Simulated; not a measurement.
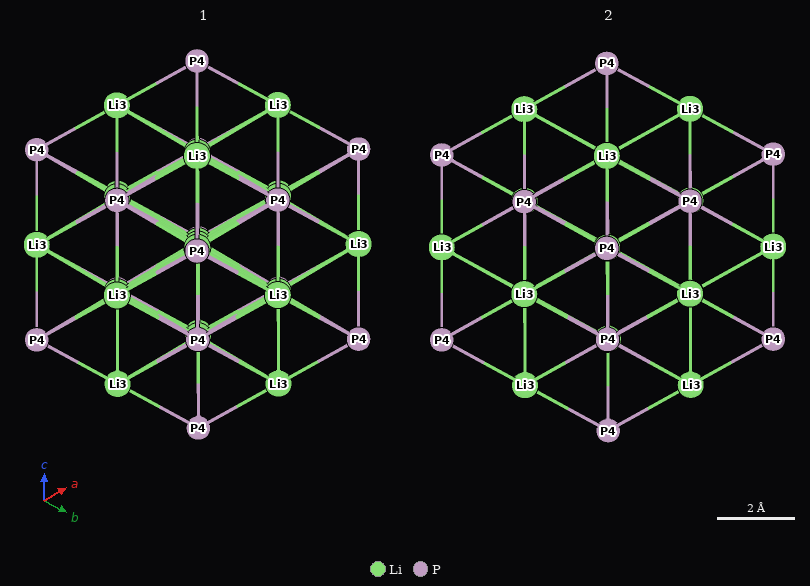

Two geometries of a crystal of Li3P (a generated structure, set up in Fm-3m) at its r2SCAN-relaxed geometry: one is the relaxed structure, the other was perturbed away from it. Style: ball-and-stick. Shown: the conventional cell (4 times the calculation's cell), from a free direction. Lengths and directions refer to the drawn axes.

All numbers below come from DFT, r2SCAN, plane waves, PAW. Set-up: plane-wave cutoff 500 eV; k-point mesh 8 × 8 × 8; occupations fixed; no spin polarisation.

> Which one is perturbed?

Structure 2 is the perturbed one. The cell is strained by −2.7 % along c and +3.0 % across it (volume +3.2 %). The atoms and the free axis were relaxed with r2SCAN under that strain, and this is a single point on that geometry. Some distances before and after: Li–Li 2.966 → 2.885 to 3.055 Å, Li–P 2.966 → 2.885 to 3.055 Å, Li–Li 2.568 → 2.597 Å, Li–P 2.568 → 2.597 Å. The space group (tolerance 0.01 Å) goes from Fm-3m (No. 225) to I4/mmm (No. 139). It costs 5.0 meV per atom. Pressure: 0.0 GPa before, −1.3 GPa after. The principal stresses (compression positive) are 0.0 GPa along c and −2.0 GPa across it. All forces vanish by symmetry. The band gap: 1.93 eV before, 1.70 eV after.

Cost: of two timed runs behind this (r2SCAN single point; inputs of 4 atoms), the shorter took 1.9 s of wall time and the longer 3.4 s, on 2 threads (processor not recorded). The program was a development build.
